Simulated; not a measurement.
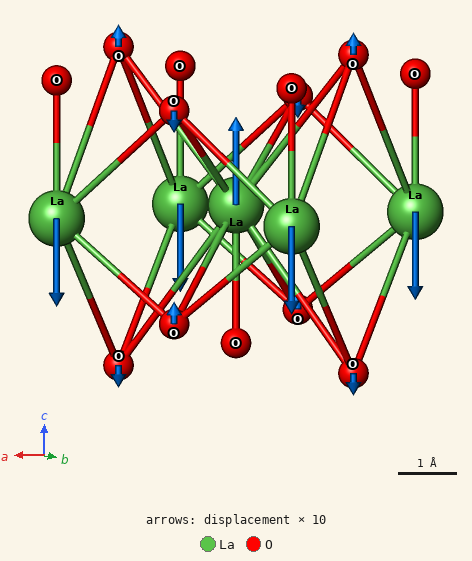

This is a relaxation of a crystal of La₂O₃ (a generated structure, set up in F222) (coarse preliminary run). The starting structure is drawn; blue arrows show the displacements (the part carried along by the change of the cell is left out), 10 times their true length.

Style: ball-and-stick. Shown: the atoms within 4.2 Å of the atom that moves most (axes of the conventional cell (4 times the calculation's cell)), from a free direction. Lengths and directions refer to the drawn axes.

Theory: DFT PBE, scalar-relativistic, plane waves, PAW.

Input
```yaml
crystal:
  lattice:
    - [0.0, 3.319152, 4.61676989]
    - [3.24739139, 0.0, 4.61676989]
    - [3.24739139, 3.319152, 0.0]
  atoms:
    - { symbol: La, position: [0.7406179, 0.7406179, 0.2593821] }
    - { symbol: La, position: [0.2593821, 0.2593821, 0.7406179] }
    - { symbol: O, position: [0.04933232, 0.04933232, 0.45066768] }
    - { symbol: O, position: [0.45066768, 0.45066768, 0.04933232] }
    - { symbol: O, position: [0.0, 0.0, 0.0] }
basis:
  ecutwfc: 420
kpoints:
  mp_grid: { grid: [4, 4, 4] }
hamiltonian:
  xc: pbe
scf:
  occupations: { method: gaussian, width: 0.1 }
  lower_state_search: "off"
output:
  forces: true
  stress: true
  eigenvalues: true
relax:
  adjacent_minimum: "off"
  f_tol: 0.04
  max_steps: 70
  cell: { stress_tol: 0.4 }
```

Run as
```bash
dft run input.yaml --threads 1 --pin off --max-ram 2560MiB --backend cpu --events-out ev --progress --plain --runs-dir out
```

### Atoms of which element are displaced furthest, and by how much?

Lanthanum: up to 0.15 Å, against 0.04 Å for oxygen.

### Describe the change and its energy.

The largest moves relative to the cell, 0.15 Å, are those of La1 and La2. La2 goes along +c. By element the largest moves are La 0.15 Å, O 0.04 Å. Cell: a 6.495 → 6.983 Å (+7.5 %), b 6.638 → 6.979 Å (+5.1 %), c 9.234 → 7.058 Å (−23.6 %). Volume −13.6 %. Among the contacts that change: La1–O5 2.395 → 1.985 Å, La1–O4 3.544 → 3.134 Å, La1–La2 3.252 → 3.519 Å, La1–O3 3.676 → 3.423 Å. Among the angles between lasting bonds that change: O3–La1–O3 105.5° → 129.8°, O3–La1–O4 77.1° → 58.0°, O4–La1–O4 100.3° → 114.2°. The space group (tolerance 0.01 Å) goes from F222 (No. 22) to I-4m2 (No. 119). Over 9 accepted moves (12 points after the start) the energy falls by 881 meV per atom. The largest force component goes from 2.4 to 0.0067 eV/Å. Pressure: −11.55 GPa at the start and 0.04 GPa at the end. The line search rejected the trial step at point 5 of the run, counted from 0. At 2 points the geometry stayed and the basis and grid were re-selected for the new cell (energy shift of 4.6 meV per atom at most each time). Cost: 61 s on 1 thread of Intel(R) Xeon(R) Platinum 8488C (Sapphire Rapids) (shared host), peak memory 0.42 GiB.
